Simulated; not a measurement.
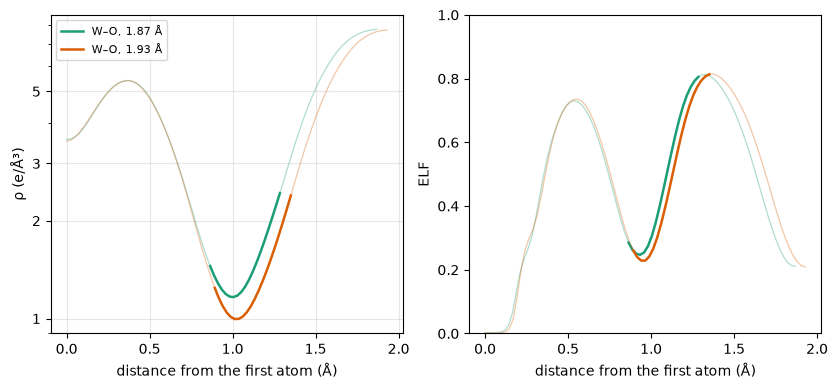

Figure. WO$_{3}$. Valence charge density (pseudo) and electron localisation function along straight lines between neighbouring atoms. Thin, pale parts lie inside the atomic spheres.

Space group P6/mmm; not relaxed (largest force 0.3 eV/Å); computed pressure about 10 GPa in this cell.

Method: DFT, PBE, plane-wave PAW, default files, scalar-relativistic, frozen cores.

The density is the valence pseudo-density of a PAW calculation; it isn't the true density close to the nuclei.

Q: Compare the contacts.

A: W–O (1.87 Å): ρ at the midpoint is about 1.2 e/Å³; the ELF peaks at about 0.80 in the valence shell of O, 0.5 Å from its nucleus, and drops to about 0.25 between the two atoms.
W–O (1.93 Å): ρ at the midpoint is about 1 e/Å³; the ELF peaks at about 0.80 in the valence shell of O, 0.6 Å from its nucleus, and drops to about 0.25 between the two atoms.

Run time: the run behind this (12 atoms in its input) took 14 s on one thread of Intel Xeon Platinum 8259CL (Skylake/Cascade Lake), with a peak memory of 0.54 GiB. The host was shared, so the time is rough. The program was a development build.
